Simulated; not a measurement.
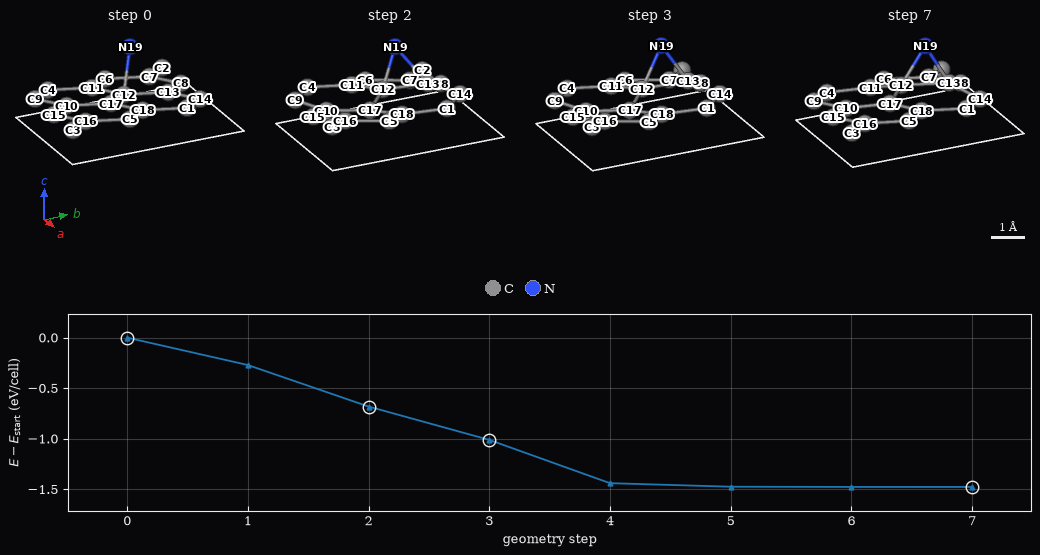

Frames of a relaxation of a slab of composition C18N, marked on the history of the run. A ball-and-stick model of the cell of the calculation, outlined in the plane, without the vacuum (origin shifted), seen slightly off an axis.

It is N on graphene monolayer, set down by a guess. The run was meant to prepare an end point of a later path (adatom hop) calculation, from a guessed geometry; whether the relaxed structure still is that end point isn't judged here.

Computed with DFT LDA, scalar-relativistic, plane waves, PAW. (plane-wave cutoff 420 eV; k-point mesh 2 × 2 × 1; occupations gaussian; smearing width 0.05 eV; collinear spin; atoms relaxed in a fixed cell; force threshold 0.03 eV/Å; at most 60 steps)

> What happens along the run?

The atom that moves furthest relative to the structure's centre is N19 (0.49 Å within the plane). By element the largest moves are N 0.49 Å, C 0.31 Å. The cell doesn't change. Near-neighbour distances that change, for instance: C13–N19 1.887 → 1.433 Å, C11–N19 2.020 → 2.436 Å, C12–C13 1.424 → 1.533 Å, C12–N19 1.497 → 1.433 Å. New near contacts form: C13–N19 (1.89 → 1.43 Å). Among the angles between lasting bonds that change: C11–C12–N19 87.5° → 114.7°, C13–C12–N19 80.4° → 57.7°, C17–C12–N19 102.2° → 114.7°. Over 7 geometry steps the energy falls by 1.477 eV per cell of the calculation. The largest force component goes from 1.9 to 0.0046 eV/Å. From step 0 to 2: C13 moves most (0.28 Å), energy −0.682 eV per cell of the calculation. From step 2 to 3: N19 moves most (0.20 Å), energy −0.330 eV per cell of the calculation. From step 3 to 7: C17 moves most (0.21 Å), energy −0.465 eV per cell of the calculation.

| step | E − E(0), meV/atom | largest force component, eV/Å |
| --- | --- | --- |
| 0 | 0.00 | 1.9340 |
| 1 | -14.27 | 0.9617 |
| 2 | -35.88 | 2.0557 |
| 3 | -53.25 | 2.4010 |
| 4 | -75.78 | 0.6568 |
| 5 | -77.63 | 0.1200 |
| 6 | -77.74 | 0.0359 |
| 7 | -77.75 | 0.0046 |

Limits of the set-up: the k-point mesh may be coarse for a cell with partly filled bands; the periodic images lie only 7.4 Å apart, so the values are limited by the cell's size.

Cost: the LDA relaxation behind this (19 atoms in its input) took 31 s of wall time on 2 threads of Intel Xeon 6975P-C (Granite Rapids). Command: `dft run input.yaml --threads 2 --pin off --max-ram 5120MiB --backend cpu --events-out ev --progress --plain --runs-dir out`. The host was shared with other jobs. The program was a development build.
